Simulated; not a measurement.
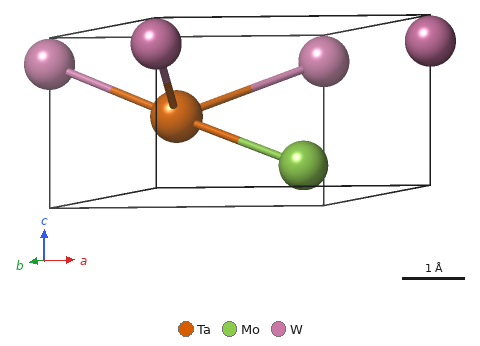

Normal modes of a crystal of TaMoW (a generated structure), at the zone centre. A ball-and-stick model of the cell of the calculation, seen from a free direction.

Level of theory: DFT PBE, scalar-relativistic, plane waves, PAW.

Input file:
```yaml
crystal:
  lattice:
    - [4.5331329022, 0.0, 0.0]
    - [-2.2665664511, 3.925808252, 0.0]
    - [0.0, 0.0, 2.8007998095]
  atoms:
    - { symbol: Ta, position: [0.3333333333, 0.6666666667, 0.4935493661] }
    - { symbol: Mo, position: [0.6666666667, 0.3333333333, 0.1610226982] }
    - { symbol: W, position: [0.0, 0.0, 0.8454279358] }
basis:
  ecutwfc: 420
kpoints:
  mp_grid: { grid: [12, 12, 16] }
hamiltonian:
  xc: pbe
scf:
  occupations: { method: fermi_dirac, width: 0.15 }
output:
  eigenvalues: true
phonons:
  method: dfpt
  eigenvectors: true
```

Run as
```bash
dft run input.yaml --threads 1 --pin off --max-ram 2560MiB --backend cpu --events-out ev --progress --plain --runs-dir out
```

The frequencies depend somewhat on the k-mesh and the smearing.

Which optical modes does it have, at what frequencies, and is it stable there?

Answer. The calculation's cell holds 3 atoms, so there are 6 optical modes, in 4 levels. The optical modes span 2A₁ + 2E. No level is unstable.

| level | symmetry | frequency (cm⁻¹) | activity |
| --- | --- | --- | --- |
| 1 | A₁ | 143 | infrared- and Raman-active |
| 2 | E | 177 | infrared- and Raman-active |
| 3 | A₁ | 196 | infrared- and Raman-active |
| 4 | E | 215 | infrared- and Raman-active |

The crystal is a metal, so free carriers screen the infrared response.

The displacement patterns (one member of each degenerate set):

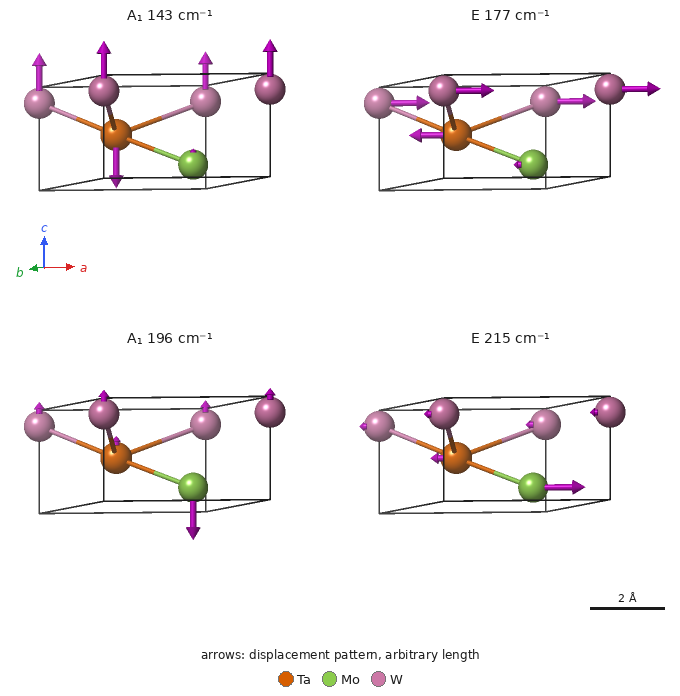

Cost: the PBE phonon run behind this took 19 min on one thread of AMD EPYC 7R43 (Zen 3), with a peak memory of 1.9 GiB. The host was shared, so the time is rough. The program was a development build.
